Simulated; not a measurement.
```
Ge La Fe
1.0
     4.04585    0.00000    0.00000
     0.00000    4.04585    0.00000
     0.00000    0.00000   10.72525
Ge La Fe
4 2 4
Direct
  0.00000 0.00000 0.37500
  0.50000 0.50000 0.87500
  0.00000 0.00000 0.62500
  0.50000 0.50000 0.12500
  0.00000 0.00000 0.00000
  0.50000 0.50000 0.50000
  0.00000 0.50000 0.25000
  0.50000 0.00000 0.75000
  0.50000 0.00000 0.25000
  0.00000 0.50000 0.75000
```

Space group I4/mmm; built by placing these elements on a known structure type; not relaxed (largest force 1.5 eV/Å); computed pressure about −3 GPa in this cell; computed without spin polarisation.

All numbers below come from DFT, PAW plane waves, PBE.

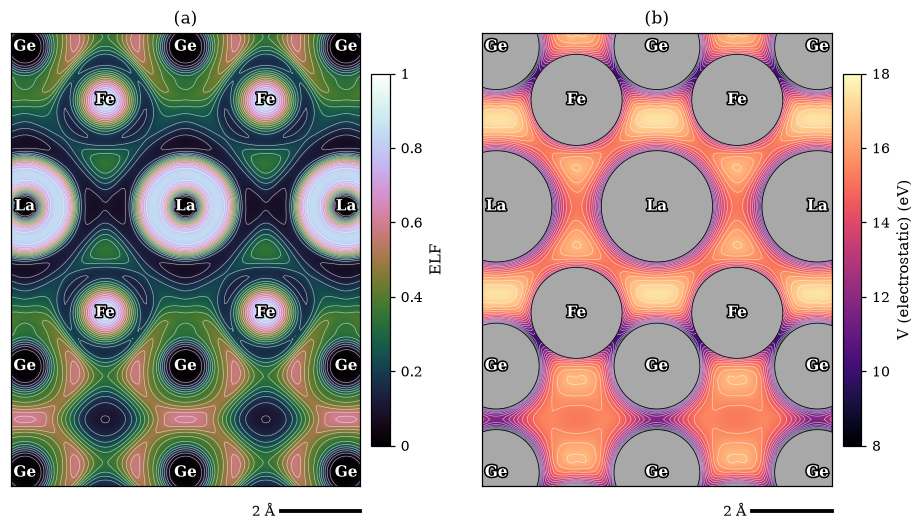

LaFe$_{2}$Ge$_{2}$. (a) ELF; (b) electrostatic potential energy of an electron on the (010) plane of the conventional cell. Grey discs cover the atomic cores in the potential map.

Core electrons are frozen (PAW), and the valence fields are smoothed inside the atomic spheres.

What do the fields say about this system?

Answer.
- Atoms in the plane: Ge, La and Fe.
- Fe–Ge (2.43 Å): the ELF is about 0.40 at the midpoint.
- Ge–Ge (2.68 Å): the ELF peaks at about 0.60 between the atoms.
- The features right at La and Fe lie inside the PAW spheres, where the map follows smoothed inner orbitals and isn't to be read closely.
- Outside the cores the potential energy rises away from the atoms and is highest about 1.8 Å from the nearest atoms; its zero is arbitrary.

Timing: the run behind this (5 atoms in its input) needed 79 s of wall time on one thread (processor not recorded). The program was a development build.
